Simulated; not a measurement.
# Mo: geometry relaxation

System: Mo (Im-3m, 1 atom in the cell).
Method: DFT, PBE, PAW with the program's default frozen-core files, scalar-relativistic, no spin polarisation.

The structure was built on a prototype by a generator; it need not be a known phase. Its volume is 0.42 times that of the source entry. It belongs to a series of runs on one base structure; here: bcc relaxed under pressure, PAW files. Figures and captions count atoms from 1; the log counts them from 0 in places.

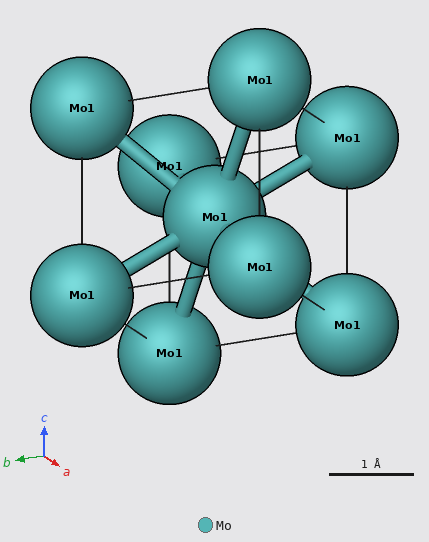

Fig. 1: The starting structure (ball-and-stick view of the cell 2 times as large as that of the calculation, set on its symmetry axes, seen at an oblique angle; atoms are numbered from 1 in the order of the input). Near neighbours in the crystal (not all of them lie inside the picture): Mo has 8 Mo at 2.05 Å.

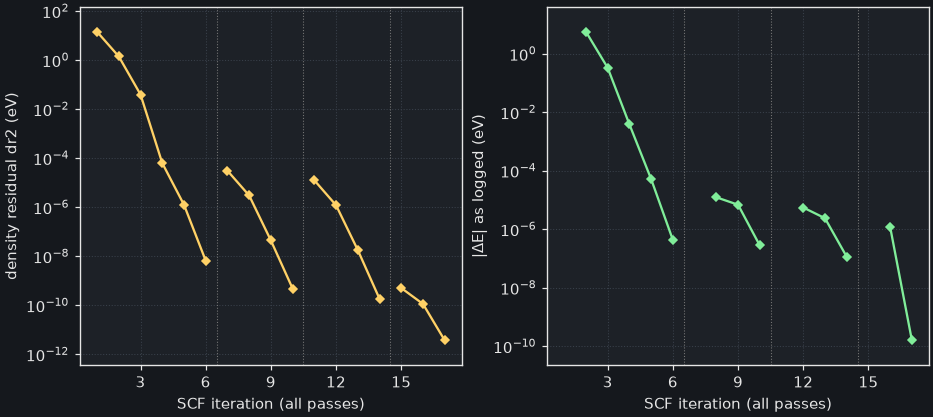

Fig. 2: Convergence of the self-consistent field: density residual dr2 and size of the energy change against the SCF iteration. The dotted lines part the SCF passes of the relaxation: geometry steps, rejected trials and re-solves on a re-selected basis. The passes take 6, 4, 4 and 3 iterations.

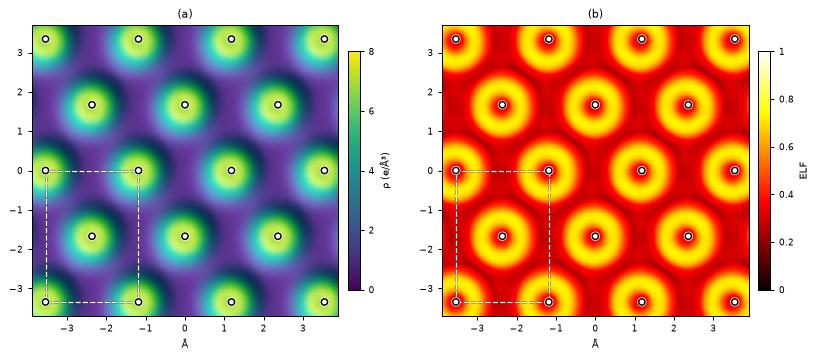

Fig. 3: (a) valence electron density; (b) electron localisation function on the (101) plane of the conventional cell. Circles mark the nuclei in the plane (Mo). Mo–Mo (2.05 Å): ρ is about 1.3 e/Å³ halfway; the ELF is about 0.25 at the midpoint (no localised pair between them). Away from the nuclei the density in this plane falls to 0.82 e/Å³ at its lowest. The strong features right at Mo lie inside the PAW spheres (semicore, d or f shells) and say nothing about bonding. In a PAW calculation such maps are meaningful between the atoms, not at the nuclei.

These pictures come from the run below.

**Input**
```yaml
crystal:
  lattice:
    - [-1.182696929, 1.182696929, 1.182696929]
    - [1.182696929, -1.182696929, 1.182696929]
    - [1.182696929, 1.182696929, -1.182696929]
  atoms:
    - { symbol: Mo, position: [0.0, 0.0, 0.0] }
kpoints:
  mp_grid: { grid: [23, 23, 23] }
scf:
  occupations: { method: fermi_dirac, width: 0.1 }
hamiltonian:
  xc: pbe
  pseudopotentials: { kind: paw }
output:
  forces: true
  stress: true
  eigenvalues: true
  write_density: true
  write_potential: true
  elf: true
  volumetric_format: npy
relax:
  f_tol: 0.005
  max_steps: 40
  cell: { p_target: 1200.0, stress_tol: 0.6 }
```

Launched with:
```bash
dft run input.yaml --threads 1 --pin off --max-ram 3584MiB --backend cpu --events-out ev --progress --plain --runs-dir out
```

**The program's output**
```
Engine: dft, x86_64-unknown-linux-gnu
Pseudopotentials: kind: paw
Pseudopotential: Mo, paw, valence charge 14, recommended cutoff 420 eV (normal), Mo.paw
Functional definition: PBE
  parameter kappa = 0.804
  parameter beta = 0.06672455060314922
  exchange = pbe_x(kappa = kappa, mu = beta*pi^2/3)
  correlation = pbe_c(beta = beta)
Crystal: 1 atoms, lattice volume = 6.617 Å³
Basis set: ecut = 420 eV, 135 PW (Γ), exchange–correlation on 30×30×30 points (8 copies of the dense FFT grid, shifted against one another)
Bands: 11, of which v1, the nominal top of the filled ones, is band 7 counted from 1 (6 counted from 0)
Symmetry: 48 space group operations
Space group: Im-3m (ITA 229), of the structure as read, at distance tolerance 1.9e-5 Å
k-points: 364 of 12167
Non-local potential: Mo, projectors of the file, l = 0: 3, l = 1: 2, l = 2: 2, l = 3: 1
PAW form: soft (Blöchl's): semilocal exchange-correlation on the pseudo side does not see the compensation charge
PAW one-centre angular grid: Mo, 590 points (default); XC on 64 Gauss nodes
Initial density: superposition of atomic densities (neutral atoms: chi_scale 0, normalization atom), corrected by the library's trained network
Initial wavefunctions: pseudopotential atomic-orbital guess
Functional: x = pbe(κ = 0.804, μ = 0.2195149727645171), c = pbe(β = 0.06672455060314922)
SCF iter   1: F=—  HF=-4944.986555 eV  |F-HF|=—  |Δ(HF+E_count)|=         —  Δρ=6.44e-1  dr2=1.44e1  ethr=1.77e-3  ⟨swp⟩=5.3  Hψ=26121  notcnv=0
preconditioner: auto → none  [metal: Δε(μ)=0.011 eV  Ē_g=34.161 eV  σ=0.100 eV  W_gap=0.03  n_scr=0 (ndim 8)  ℏωp=50.0 eV  f_vac=0.000  D(μ)=0.75/eV (n_scr^D=12)]
SCF iter   2: F=—  HF=-4939.301929 eV  |F-HF|=—  |Δ(HF+E_count)|=    5.68e0  Δρ=2.42e-1  dr2=1.42e0  ethr=1.77e-3  ⟨swp⟩=3.5  Hψ=12990  notcnv=0  defer=19
SCF iter   3: F=—  HF=-4938.969167 eV  |F-HF|=—  |Δ(HF+E_count)|=   3.33e-1  Δρ=4.95e-2  dr2=3.98e-2  ethr=1.77e-3  ⟨swp⟩=2.7  Hψ=8714  notcnv=0  defer=19
SCF iter   4: F=—  HF=-4938.973043 eV  |F-HF|=—  |Δ(HF+E_count)|=   3.88e-3  Δρ=2.36e-3  dr2=6.37e-5  ethr=2.84e-4  ⟨swp⟩=1.0  Hψ=4580  notcnv=0  defer=19
SCF iter   5: F=—  HF=-4938.973095 eV  |F-HF|=—  |Δ(HF+E_count)|=   5.21e-5  Δρ=2.70e-4  dr2=1.27e-6  ethr=4.55e-7  ⟨swp⟩=2.4  Hψ=6349  notcnv=0  defer=19
SCF iter   6: F=-4938.973095 eV  HF=-4938.973095 eV  |F-HF|=2.97e-9  |Δ(HF+E_count)|=   4.31e-7  Δρ=1.75e-5  dr2=6.68e-9  ethr=7.14e-10  ⟨swp⟩=9.7  Hψ=30456  notcnv=0
SCF 1 converged in 6 iterations: F = -4938.973095 eV  dr2 = 6.68e-9
  greatest PAW one-centre occupation: 1.027 electrons in one spin orbital (limit 2), on the Mo atom at site 0 (counted from 0), in its partial waves of l = 1
relax step   1: F+E_penalty+E_count = -4938.97309498 eV  Δ(F+E_penalty+E_count) = +0.000e0 eV  max|allowed force component| = 0.000e0 eV/Å  Δτ_max = 0.0000 Å  P = +1193.444 GPa  Ω = 6.617 Å³  (6 SCF iters, dr2 threshold 1.00e-7 eV, accepted)
Crystal: 1 atoms, lattice volume = 6.585 Å³
Initial density: handed on by an earlier stage of this run
Initial wavefunctions: those handed on with the density
iter 1 solved again at ethr=2.94e-7 eV; its pass at ethr=3.10e-3 eV (dr2=4.12e-5 eV) is discarded
SCF iter   1: F=—  HF=-4938.727643 eV  |F-HF|=—  |Δ(HF+E_count)|=         —  Δρ=9.75e-4  dr2=3.10e-5  ethr=2.94e-7  ⟨swp⟩=2.3  Hψ=27217  notcnv=0
preconditioner: auto → none  [metal: Δε(μ)=0.013 eV  Ē_g=33.499 eV  σ=0.100 eV  W_gap=0.03  n_scr=0 (ndim 8)  ℏωp=50.1 eV  f_vac=0.000  D(μ)=0.67/eV (n_scr^D=12)]
SCF iter   2: F=—  HF=-4938.727656 eV  |F-HF|=—  |Δ(HF+E_count)|=   1.24e-5  Δρ=3.69e-4  dr2=3.03e-6  ethr=2.21e-7  ⟨swp⟩=2.2  Hψ=6294  notcnv=0
SCF iter   3: F=—  HF=-4938.727663 eV  |F-HF|=—  |Δ(HF+E_count)|=   6.91e-6  Δρ=5.70e-5  dr2=4.43e-8  ethr=7.14e-10  ⟨swp⟩=6.3  Hψ=24047  notcnv=0
SCF iter   4: F=-4938.727663 eV  HF=-4938.727663 eV  |F-HF|=1.36e-11  |Δ(HF+E_count)|=   2.79e-7  Δρ=6.90e-6  dr2=4.85e-10  ethr=3.17e-10  ⟨swp⟩=7.8  Hψ=23011  notcnv=0
SCF 2 converged in 4 iterations: F = -4938.727663 eV  dr2 = 4.85e-10
  greatest PAW one-centre occupation: 1.028 electrons in one spin orbital (limit 2), on the Mo atom at site 0 (counted from 0), in its partial waves of l = 1
relax step   2: F+E_penalty+E_count = -4938.72766285 eV  Δ(F+E_penalty+E_count) = +2.454e-1 eV  max|allowed force component| = 0.000e0 eV/Å  Δτ_max = 0.0000 Å  P = +1211.309 GPa  Ω = 6.585 Å³  energy of the carried Pulay correction = +6.589e-5 eV  (4 SCF iters, rejected (line search))
Crystal: 1 atoms, lattice volume = 6.605 Å³
iter 1 solved again at ethr=1.20e-7 eV; its pass at ethr=3.10e-3 eV (dr2=1.68e-5 eV) is discarded
SCF iter   1: F=—  HF=-4938.883162 eV  |F-HF|=—  |Δ(HF+E_count)|=         —  Δρ=6.18e-4  dr2=1.26e-5  ethr=1.20e-7  ⟨swp⟩=2.3  Hψ=27220  notcnv=0
preconditioner: auto → none  [metal: Δε(μ)=0.011 eV  Ē_g=33.452 eV  σ=0.100 eV  W_gap=0.03  n_scr=0 (ndim 8)  ℏωp=50.0 eV  f_vac=0.000  D(μ)=0.68/eV (n_scr^D=12)]
SCF iter   2: F=—  HF=-4938.883168 eV  |F-HF|=—  |Δ(HF+E_count)|=   5.55e-6  Δρ=2.32e-4  dr2=1.21e-6  ethr=8.99e-8  ⟨swp⟩=2.2  Hψ=6314  notcnv=0
SCF iter   3: F=—  HF=-4938.883170 eV  |F-HF|=—  |Δ(HF+E_count)|=   2.39e-6  Δρ=3.62e-5  dr2=1.80e-8  ethr=8.66e-9  ⟨swp⟩=2.8  Hψ=6363  notcnv=0
SCF iter   4: F=-4938.883170 eV  HF=-4938.883170 eV  |F-HF|=1.46e-11  |Δ(HF+E_count)|=   1.15e-7  Δρ=4.32e-6  dr2=1.85e-10  ethr=1.03e-11  ⟨swp⟩=6.8  Hψ=19379  notcnv=0
SCF 3 converged in 4 iterations: F = -4938.883170 eV  dr2 = 1.85e-10
relax step   3: F+E_penalty+E_count = -4938.88317003 eV  Δ(F+E_penalty+E_count) = +8.992e-2 eV  max|allowed force component| = 0.000e0 eV/Å  Δτ_max = 0.0000 Å  P = +1199.980 GPa  Ω = 6.605 Å³  energy of the carried Pulay correction = +2.422e-5 eV  (4 SCF iters, accepted)
Initial wavefunctions: pseudopotential atomic-orbital guess (no wavefunctions were taken with the density)
iter 1 solved again at ethr=4.73e-8 eV; its pass at ethr=3.10e-3 eV (dr2=6.62e-6 eV) is discarded
SCF iter   1: F=—  HF=-4938.883142 eV  |F-HF|=—  |Δ(HF+E_count)|=         —  Δρ=9.36e-6  dr2=5.09e-10  ethr=4.73e-8  ⟨swp⟩=2.9  Hψ=34263  notcnv=0
eigensolver tolerance schedule: the retry pair's looser diagonalisation over-reported the residual by 13010.90 of it (diagonalisation noise at 0.25 of the residual, at the tolerance the schedule requests for it); recorded, not acted on — ethr = c·dr2/N_el stays at c = 1.0e-1
preconditioner: auto → none  [metal: Δε(μ)=0.011 eV  Ē_g=33.453 eV  σ=0.100 eV  W_gap=0.03  n_scr=0 (ndim 8)  ℏωp=50.0 eV  f_vac=0.000  D(μ)=0.68/eV (n_scr^D=12)]
SCF iter   2: F=—  HF=-4938.883143 eV  |F-HF|=—  |Δ(HF+E_count)|=   1.19e-6  Δρ=4.58e-6  dr2=1.14e-10  ethr=3.64e-12  ⟨swp⟩=8.5  Hψ=23997  notcnv=0
SCF iter   3: F=-4938.883143 eV  HF=-4938.883143 eV  |F-HF|=2.73e-12  |Δ(HF+E_count)|=  1.59e-10  Δρ=5.32e-7  dr2=3.73e-12  ethr=1.00e-12  ⟨swp⟩=4.1  Hψ=16841  notcnv=0
SCF 4 converged in 3 iterations: F = -4938.883143 eV  dr2 = 3.73e-12
relax step   4: F+E_penalty+E_count = -4938.88314310 eV  Δ(F+E_penalty+E_count) = +2.693e-5 eV  max|allowed force component| = 0.000e0 eV/Å  Δτ_max = 0.0000 Å  P = +1199.982 GPa  Ω = 6.605 Å³  stress off target by 1.78e-2 GPa  SCF on the basis re-selected at this cell (its energy is not comparable with the rows above)  (3 SCF iters)
basis re-selected at this cell: Δ(F+E_penalty+E_count) = +2.693e-5 eV, ΔP = +0.002 GPa vs the last step (what re-selecting the basis moved, of the pressure what is left beyond the Pulay correction that the steps carried, after the strain that the cell walked since its last selection, with what the two solves' SCF thresholds leave and, on support functions, any second-order correction that the steps lacked; it is no measure of the basis error at this ecutwfc). This SCF's stress stands 1.78e-2 GPa from its target on what of the cell is left free (relax.cell.stress_tol is 6.00e-1 GPa) and its largest allowed force component is 0.00e0 eV/Å (relax.f_tol is 5.00e-3 eV/Å): within both
SCF converged after 3 iterations
Free energy (F): -4938.883143 eV
Harris-Foulkes:  -4938.883143 eV  (|F-HF|=2.73e-12)
Internal energy: -4938.861305 eV  (E = F + TS)
E sigma→0 (E₀):  -4938.872224 eV
Entropy (-TS):   -0.021838 eV (-21.838 meV/atom)
Fermi energy:    53.168160 eV
--- Per-component energies (eV) ---
  E_band       = 343.161172
  E_kinetic    = 513.549944
  E_local      = -141.152379  (includes V_loc(G=0)·N_el)
  E_nonlocal   = 167.229719
  E_hartree    = 108.529726
  E_xc         = -199.824376
  E_vxc        = -251.172081  (∫ρ·V_xc dr)
  E_paw        = -3214.752848  (= ΣΔE_a)
  E_vpaw       = -162.353499  (= ΣTr[D̂ρ^β])
  E_aug_tail   = 0.000050  (compensation charges beyond the density's cutoff)
  E_ewald      = -2172.441141
  E_smearing   = -0.021838  (= −TS)
  E_closure    = 0.000000  (closes the sum)
  Σ components = -4938.883143   (vs F -4938.883143, Δ=0.00e0)
--- Forces (eV/Å), atoms counted from 1 ---
  atom   1  Mo     0.00000000    -0.00000000    -0.00000000
  max |Σ_I F_I| component: 2.88e-32 eV/Å
--- Stress (GPa, compression-positive) ---
     1199.982167       0.000000       0.000000
        0.000000    1199.982167       0.000000
       -0.000000       0.000000    1199.982167
  P = ⅓ Tr σ = 1199.9822 GPa (11999.822 kbar)
--- Band table (eV; the first three rows and the last of 364) ---
  k-point 0: bands = ["-14.7865", "20.5999", "20.5999", "20.5999", "47.3395", "47.3395", "47.3395", "48.4693", "54.6993", "54.6993", "65.5634"]
  k-point 1: bands = ["-14.7218", "20.3157", "20.5052", "20.5898", "47.1645", "47.3064", "47.5988", "48.7375", "54.2859", "54.6537", "65.8283"]
  k-point 2: bands = ["-14.5295", "19.5084", "20.2355", "20.5600", "46.6814", "47.0251", "48.3609", "49.6246", "53.4618", "54.5481", "66.5760"]
  k-point 363: bands = ["-6.9915", "12.2493", "12.3058", "12.3058", "35.4730", "35.5989", "63.2254", "63.2254", "63.4210", "72.1884", "72.7953"]
--- Relaxed structure (3 steps of the walk, 2 accepted, 1 SCFs on fresh bases) ---
  F+E_penalty+E_count = -4938.88314310 eV   max|allowed force component| = 0.000e0 eV/Å   (the final SCF, on the basis selected at the relaxed cell)
  cell:  # Å, volume = 6.6053 Å³
    - [-1.1819790440922249, 1.1819790440922249, 1.1819790440922249]
    - [1.1819790440922249, -1.1819790440922249, 1.1819790440922249]
    - [1.1819790440922249, 1.1819790440922249, -1.1819790440922249]
  atoms:
    - { symbol: Mo, position: [0.0, 0.0, 0.0] }
```

**File rho_z.tsv**
```
# z_ang	rho[e/angstrom^3]
# format = dft-planar-average/11
# lattice	-1.181979044	1.181979044	1.181979044
# lattice	1.181979044	-1.181979044	1.181979044
# lattice	1.181979044	1.181979044	-1.181979044
# sites	1
# site	42	0.000000000	0.000000000	0.000000000
0.000000	2.986841e0
0.136483	2.926031e0
0.272966	2.742509e0
0.409450	2.443145e0
0.545933	2.064952e0
0.682416	1.678614e0
0.818899	1.363111e0
0.955382	1.184662e0
1.091865	1.184662e0
1.228349	1.363111e0
1.364832	1.678614e0
1.501315	2.064952e0
1.637798	2.443145e0
1.774281	2.742509e0
1.910765	2.926031e0
```

**File v_z.tsv**
```
# z_ang	v_es[eV]	v_tot[eV]
# format = dft-planar-average/11
# xc	pbe
# density_cutoff_ev	1680
# datasets	Mo=:simpson_from_first_knot:soft
# lattice	-1.181979044	1.181979044	1.181979044
# lattice	1.181979044	-1.181979044	1.181979044
# lattice	1.181979044	1.181979044	-1.181979044
# sites	1
# site	42	0.000000000	0.000000000	0.000000000
0.000000	9.341397e0	-1.112839e1
0.136483	1.012830e1	-1.021754e1
0.272966	1.239668e1	-7.571167e0
0.409450	1.588000e1	-3.456339e0
0.545933	2.015192e1	1.646579e0
0.682416	2.461858e1	7.020604e0
0.818899	2.844245e1	1.165629e1
0.955382	3.067500e1	1.438781e1
1.091865	3.067500e1	1.438781e1
1.228349	2.844245e1	1.165629e1
1.364832	2.461858e1	7.020604e0
1.501315	2.015192e1	1.646579e0
1.637798	1.588000e1	-3.456339e0
1.774281	1.239668e1	-7.571167e0
1.910765	1.012830e1	-1.021754e1
```

**Trajectory as extended XYZ (Å, eV, eV/Å), 4 frames, from step=1 to step=4**
```
1
Lattice="-1.1827 1.1827 1.1827 1.1827 -1.1827 1.1827 1.1827 1.1827 -1.1827" Properties=species:S:1:pos:R:3:forces:R:3 step=1 energy=-4938.97310 pressure_GPa=1193.44
Mo    0.0000    0.0000    0.0000    0.0000   0.0000   0.0000
1
Lattice="-1.1807 1.1807 1.1807 1.1807 -1.1807 1.1807 1.1807 1.1807 -1.1807" Properties=species:S:1:pos:R:3:forces:R:3 step=2 energy=-4938.72766 pressure_GPa=1211.31 accepted=F
Mo    0.0000    0.0000    0.0000    0.0000   0.0000   0.0000
1
Lattice="-1.1820 1.1820 1.1820 1.1820 -1.1820 1.1820 1.1820 1.1820 -1.1820" Properties=species:S:1:pos:R:3:forces:R:3 step=3 energy=-4938.88317 pressure_GPa=1199.98
Mo    0.0000    0.0000    0.0000    0.0000   0.0000   0.0000
1
Lattice="-1.1820 1.1820 1.1820 1.1820 -1.1820 1.1820 1.1820 1.1820 -1.1820" Properties=species:S:1:pos:R:3:forces:R:3 step=4 energy=-4938.88314 pressure_GPa=1199.98
Mo    0.0000    0.0000    0.0000    0.0000   0.0000   0.0000
```

**Summary**

| quantity | value |
| --- | --- |
| outcome | converged |
| space group (tolerance 0.01 Å) | Im-3m (229) |
| electrons treated | 14 |
| free energy | −4938.8831 eV |
| Fermi energy | 53.168 eV |
| pressure | 1199.98 GPa |
| final volume | 6.61 Å³ |
| largest force (length of the vector) at the end | under 0.001 eV/Å |
| final cell | a = 2.047 Å, b = 2.047 Å, c = 2.047 Å, α = 109.47°, β = 109.47°, γ = 109.47° |
| hardware | 1 thread of Intel Xeon (Granite Rapids), 64 GiB of memory available, shared host |
| wall time | 7.9 s |
| peak memory | 0.34 GiB |

**Notes**

The cell was relaxed to the target pressure of the input; what is minimised is then the enthalpy E + pV.
